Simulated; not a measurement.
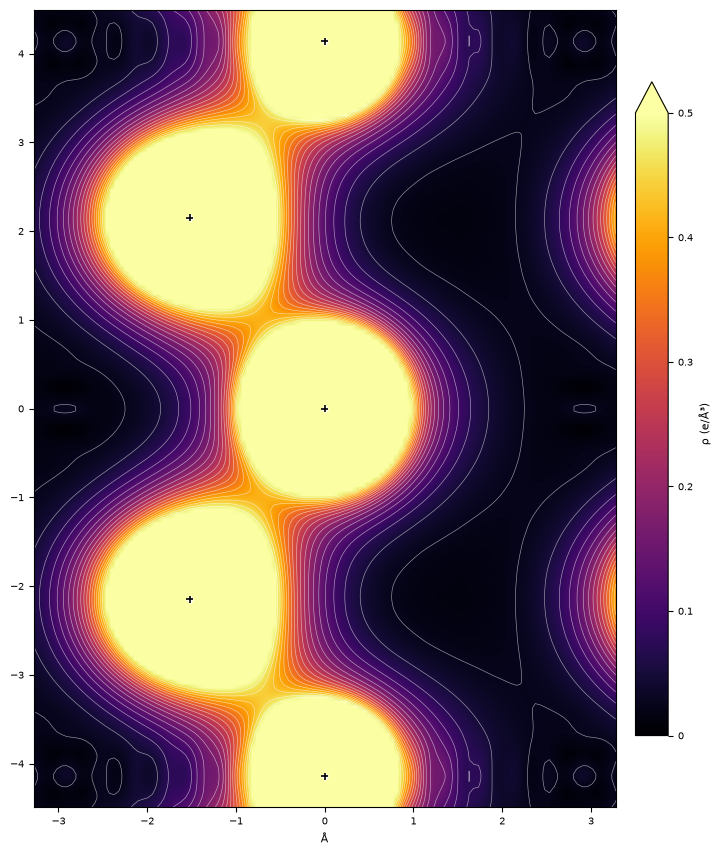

The valence charge density (pseudo) on a plane through atoms (crosses mark nuclei in the plane).

Theory: DFT r2SCAN, scalar-relativistic, plane waves, PAW.

Candidates:
A. AlCu3, a = 8.23 Å, b = 8.23 Å, c = 2.60 Å, α = 90.00°, β = 90.00°, γ = 120.00°. Space group R-3m; a structure generated by program, which may or may not match a known phase; computed pressure about −5 GPa in this cell; computed without spin polarisation.
B. InGa3As4, a = 5.86 Å, b = 5.86 Å, c = 5.86 Å, α = 90.00°, β = 90.00°, γ = 90.00°. Space group P-43m; a structure generated by program, which may or may not match a known phase; computed pressure about −2 GPa in this cell.

Which system is this?

Answer. Candidate B: InGa3As4 on the (011) plane of the conventional cell, which holds In, Ga and As. Ga–As (2.51 Å): ρ at the midpoint is about 0.46 e/Å³. In–As (2.63 Å): ρ is about 0.42 e/Å³ halfway.

Timing: of two timed runs behind this (r2SCAN single point; inputs of 4 to 8 atoms), the shorter needed 1.8 min of wall time and the longer 6.3 min, on 1 to 4 threads of Arm Neoverse V1. The hosts were shared with other jobs. The program was a development build.
